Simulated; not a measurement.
# BaPrO$_{3}$: what the fields show

```cif
data_structure
_symmetry_space_group_name_H-M 'P 1'
_symmetry_Int_Tables_number 1
_cell_length_a 4.4241
_cell_length_b 4.4241
_cell_length_c 4.4241
_cell_angle_alpha 90.000
_cell_angle_beta 90.000
_cell_angle_gamma 90.000
_cell_volume 86.59
loop_
_atom_site_label
_atom_site_type_symbol
_atom_site_fract_x
_atom_site_fract_y
_atom_site_fract_z
_atom_site_occupancy
Pr1 Pr 0.00000 0.00000 0.00000 1
O1 O 0.50000 0.00000 0.00000 1
O2 O 0.00000 0.50000 0.00000 1
O3 O 0.00000 0.00000 0.50000 1
Ba1 Ba 0.50000 0.50000 0.50000 1
```

Space group Pm-3m; built by placing these elements on a known structure type; the SCF solution may not be the lowest one; Hubbard U of 6.89 eV on Pr f only; site moments Pr: +1.1 μB in one cell of 5 atoms, with smaller moments on O (up to −0.07 μB) (parallel moments, as they must be, since the calculation's own cell holds one magnetic site); spin-polarised.

Method: DFT, PAW plane waves, r2SCAN+U.

Core electrons are frozen (PAW), and the valence fields are smoothed inside the atomic spheres.

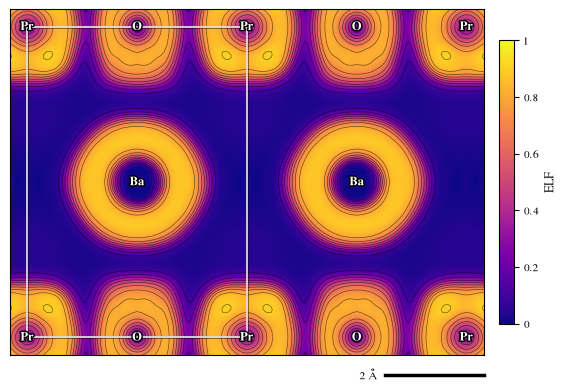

Figure 1. ELF on the (101̄) plane of the conventional cell.

**What does the map show?**

The section cuts through Pr, O and Ba sites. Pr–O (2.21 Å): the ELF peaks at about 0.80 in the valence shell of O, 0.6 Å from its nucleus, and drops to about 0.25 between the two atoms: no shared electron pair shows on this line. Ba–O (3.13 Å): the ELF is about 0.05 at the midpoint: a largely ionic contact. The features right at Pr and Ba lie inside the PAW spheres, where the map follows smoothed inner orbitals and isn't to be read closely.

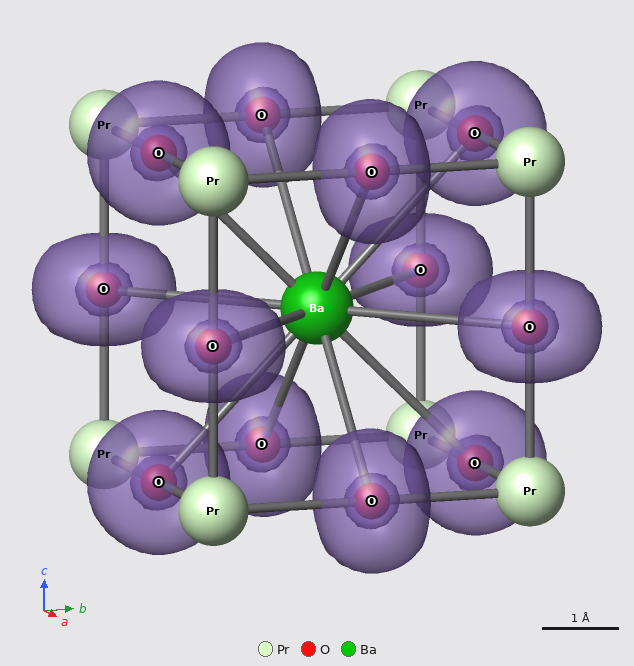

Figure 2. Isosurface of the ELF at 0.7 (purple), seen slightly off an axis. Core shells are left out. Sticks mark near contacts.

**Describe the localisation domains.**

The ELF exceeds this value in three regions wrapped around O (the valence shell of each), counted in one cell of 5 atoms. Any copies at cell faces, edges or corners count once.

**How much charge does the calculation move between the atoms?**

Electrons move from Pr and Ba towards O. Bader charges: Pr +2.42, O −1.34 and Ba +1.60 e.

The run behind this (5 atoms in its input) took 45 s of wall time on one thread (processor not recorded). The program was a development build.
